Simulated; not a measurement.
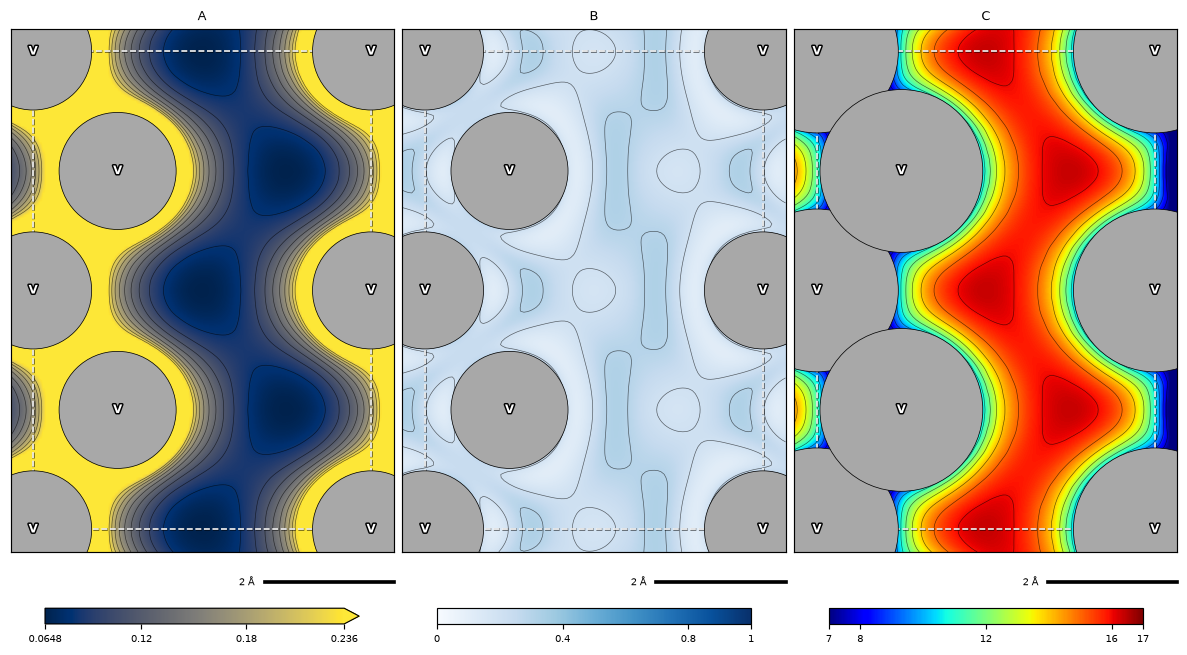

V: 3 fields on the (110) plane of the conventional cell, with unlabelled colour scales. Grey discs cover the atomic cores.

Space group Fd-3m; set up as V, diamond; a generated structure, not necessarily the stable one; a base cell at its own volume; computed without spin polarisation.

The calculation used DFT, r2SCAN, plane waves (500 eV) with PAW, scalar-relativistic.

### The panels show electron localisation function, electrostatic potential energy of an electron and valence pseudo-density in some order. Assign them.

Panel A: valence pseudo-density. Panel B: electron localisation function. Panel C: electrostatic potential energy of an electron (low next to the atoms, rising into the space between them).

Run time: the r2SCAN equation of state behind this (2 atoms in its input) took 15 s (wall time) on one thread of Intel Xeon Platinum 8259CL (Skylake/Cascade Lake). The host was shared, so the time is rough. The program was a development build.
